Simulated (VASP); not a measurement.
```yaml
crystal:
  lattice:
    - [8.85929, 0.13958, 0.00000]
    - [0.04548, 2.90118, 0.00000]
    - [0.00000, 0.00000, 27.54815]
  atoms:
    - { symbol: C, position: [0.24537, 0.22259, 0.31983] }
    - { symbol: C, position: [0.74963, 0.27787, 0.31454] }
    - { symbol: C, position: [0.24530, 0.72286, 0.31982] }
    - { symbol: C, position: [0.74957, 0.77782, 0.31455] }
    - { symbol: C, position: [0.25790, 0.22164, 0.26634] }
    - { symbol: C, position: [0.74724, 0.27780, 0.26089] }
    - { symbol: C, position: [0.25777, 0.72146, 0.26633] }
    - { symbol: C, position: [0.74722, 0.77797, 0.26091] }
```

Changed on purpose from its base cell (the structure that the rattled cell fell into); not relaxed (largest force 0.4 eV/Å).

These are results of VASP, Kohn-Sham DFT of a periodic cell, PBE, VASP PAW PBE potentials, recommended, not measurements.

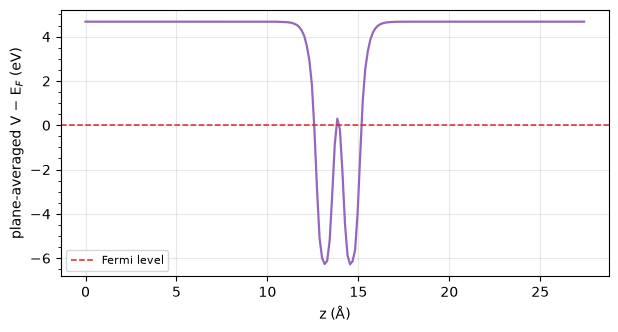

C. Plane average of the electrostatic potential energy of an electron across the slab.

### How far above the Fermi level of the calculation is the vacuum level?

4.7 eV.

### How thick is the slab, and how wide the vacuum?

The outermost nuclei are 1.6 Å apart, in 2 atomic planes; the rest of the cell's height, 25.9 Å, is vacuum.

Cost: the PBE single point behind this (8 atoms in its input) took 4.1 min on one MPI rank of Intel Xeon 6975P-C (Granite Rapids). The command was `mpirun -np 1 vasp_std > vasp.out`. The host was shared, so the time is rough.
